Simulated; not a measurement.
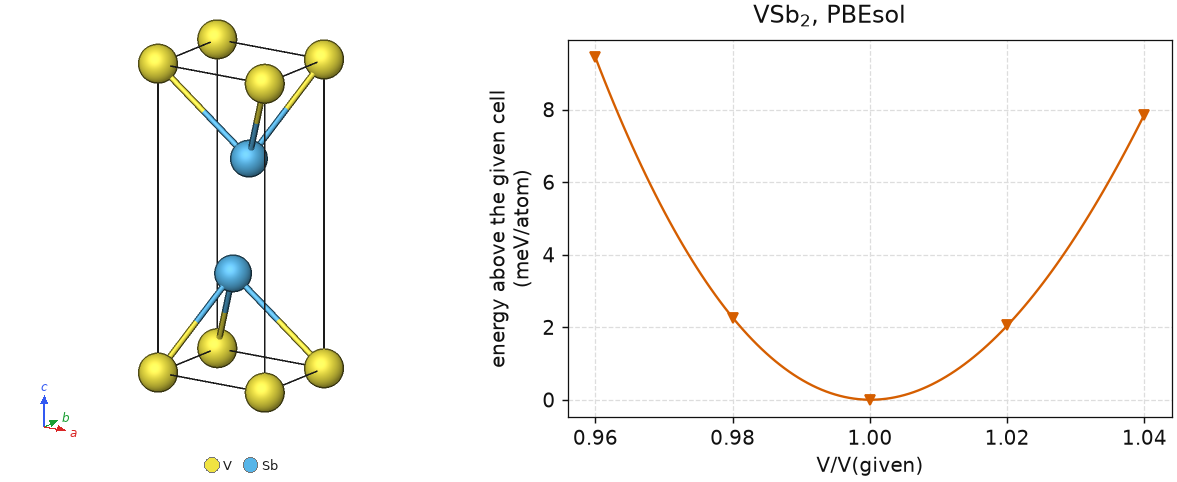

The picture above shows the energy above the given cell against V/V(given) for VSb₂, space group P-3m1 (No. 164) (cell built by us, not taken from a database). The conventional cell is drawn beside the plot.

Structure:
```xyz
3
Lattice="3.3943 0.0000 0.0000 -1.6971 2.9395 0.0000 0.0000 0.0000 6.3045" Properties=species:S:1:pos:R:3 pbc="T T T"
V     0.0000    0.0000    0.0000
Sb    0.0000    1.9597    1.8295
Sb    1.6971    0.9798    4.4750
```

Computed with an electronic-structure code: plane-wave density functional theory, PAW datasets, Gaussian smearing 0.05 eV: equation of state, the given cell scaled in volume with shape and atoms relaxed at each volume (as far as symmetry leaves them free); third-order Birch-Murnaghan fit. Level: PBEsol, collinear spin. The state reached is without moments.

- PAW set: soft_2
- wave cutoff: 420 eV
- k mesh: 10×10×6

V(given) is 20.97 Å³/atom.

From this curve and the settings, what does the calculation give for the pressure at the same points?

The pressure falls from 3.703 GPa at V/V(given) 0.96 to −2.864 GPa at 1.04, and changes sign near 1.00.

| V/V(given) | pressure (GPa) |
| --- | --- |
| 0.96 | 3.703 |
| 0.98 | 1.731 |
| 1.00 | −0.007 |
| 1.02 | −1.538 |
| 1.04 | −2.864 |

Note: no dispersion term, layers or molecules are underbound; not tested for a lower state; in some of the runs the starting moments died away.

Run times: 5 of the runs behind this (inputs of 3 atoms) took 15 to 28 s of wall time each (median 27 s), on 4 threads (processor not recorded). The program was a development build.
